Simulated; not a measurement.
# SnO2: what the fields show

```yaml
crystal:
  lattice:
    - [3.22780, 0.00000, 0.00000]
    - [-1.61390, 2.79535, 0.00000]
    - [0.00000, 0.00000, 5.48987]
  atoms:
    - { symbol: Sn, position: [0.00000, 0.00000, 0.00000] }
    - { symbol: O, position: [0.33333, 0.66667, 0.18429] }
    - { symbol: O, position: [0.66667, 0.33333, 0.81571] }
```

Space group P-3m1; a structure generated by program, which may or may not match a known phase; not relaxed (largest force 0.6 eV/Å); computed pressure about −7 GPa in this cell.

These are results of DFT LDA, scalar-relativistic, plane waves, PAW, not measurements.

Core electrons are frozen (PAW), and the valence fields are smoothed inside the atomic spheres.

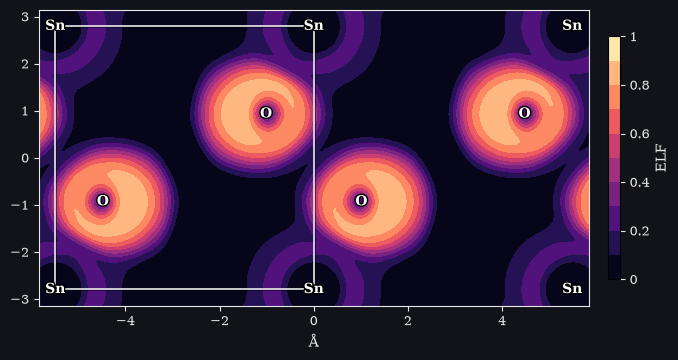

Figure 1. ELF on the (110) plane of the conventional cell.

### What do the fields say about this system?

Atoms in the plane: Sn and O.
Sn–O (2.12 Å): the ELF peaks at about 0.80 in the valence shell of O, 0.6 Å from its nucleus, and is about 0.25 at the midpoint: no shared electron pair shows on this line.
The ELF also peaks beside O, away from the bonds: lone-pair regions.

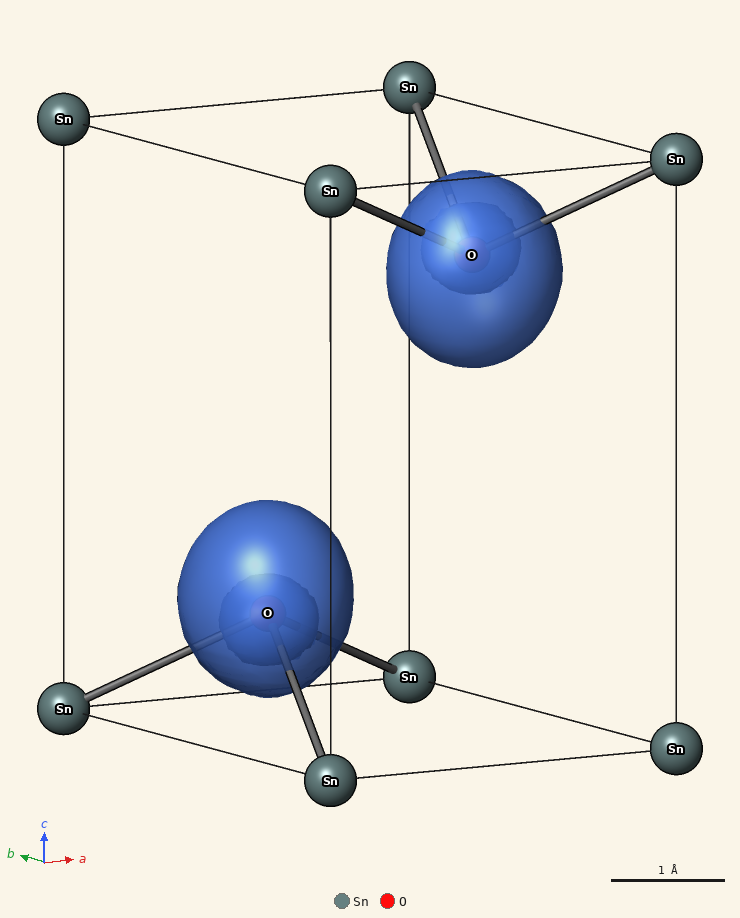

Figure 2. Isosurface of the ELF at 0.75 (blue), seen at an oblique angle. Only the valence region is drawn (cores and ρ < 0.01 e/Å³ removed). Sticks mark near contacts.

### Identify the bonds, lone pairs and shells in this picture.

The surface consists of two regions wrapped around O (the valence shell of each), counted in one cell of 3 atoms. Regions shared between cells count once.

### What Bader charges does the calculation give?

Electrons move from Sn towards O. Bader charges: Sn +2.29 and O −1.14 e.

### Does the calculation make it a metal, or give it a gap?

It is gapped, with a Kohn–Sham gap of 2.2 eV at the computed k-points, an upper bound to the gap of this method.

Timing: a run of the LDA single point behind this (3 atoms in its input) needed 33 s on one thread of Arm Neoverse V2, with a peak memory of 0.4 GiB. Launch command: `dft run input.yaml --threads 1 --pin off --max-ram 2560MiB --backend cpu --events-out ev --progress --plain --runs-dir out`. The host was shared, so the time is rough. The program was a development build.
